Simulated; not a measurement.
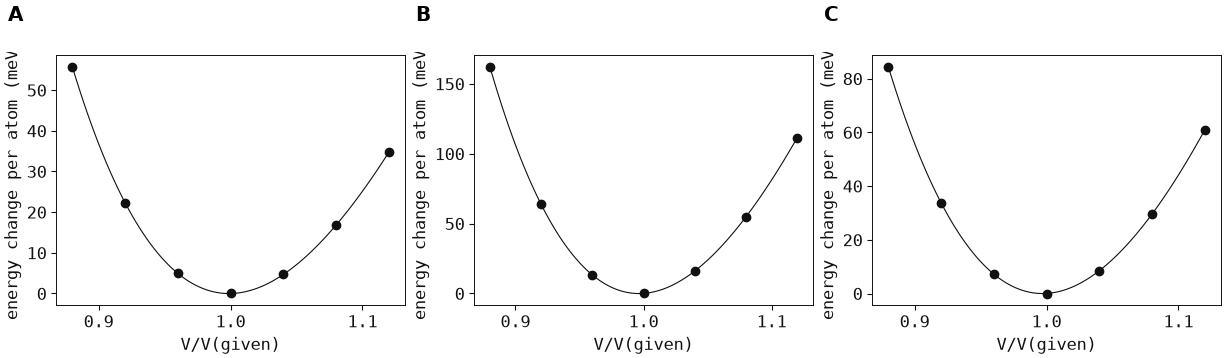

Each panel shows the energy change per atom against V/V(given) for one of these solids: Rh, Fd-3m (No. 227), 20.4 Å³/atom; Se, P6_3/mmc (No. 194), 22.1 Å³/atom; Tl, Fm-3m (No. 225), 29.9 Å³/atom.

Calculation: plane-wave DFT, scalar-relativistic PAW made under PBE with cores redone for the functional, no dispersion; the given relaxed cell is scaled uniformly, energy at zero smearing counts from the unscaled cell, pressure at the given Fermi-Dirac smearing is positive in compression. Level: r2SCAN, no spin polarisation.

Match the panels to the solids.

Answer. A is Tl (energy change per atom from 0.00 meV to 55.80 meV, V0 29.86 Å³/atom, B0 32.3 GPa); B is Rh (energy change per atom from 0 meV to 162 meV, V0 20.33 Å³/atom, B0 145 GPa); C is Se (energy change per atom from 0.00 meV to 84.50 meV, V0 21.98 Å³/atom, B0 71.8 GPa).

Run times: 21 timed runs behind this (r2SCAN equation of state) needed 3.7 to 18 s of wall time each (median 8.5 s), on one thread of Intel Xeon Platinum 8259CL (Skylake/Cascade Lake). The hosts were shared, and the program was a development build.
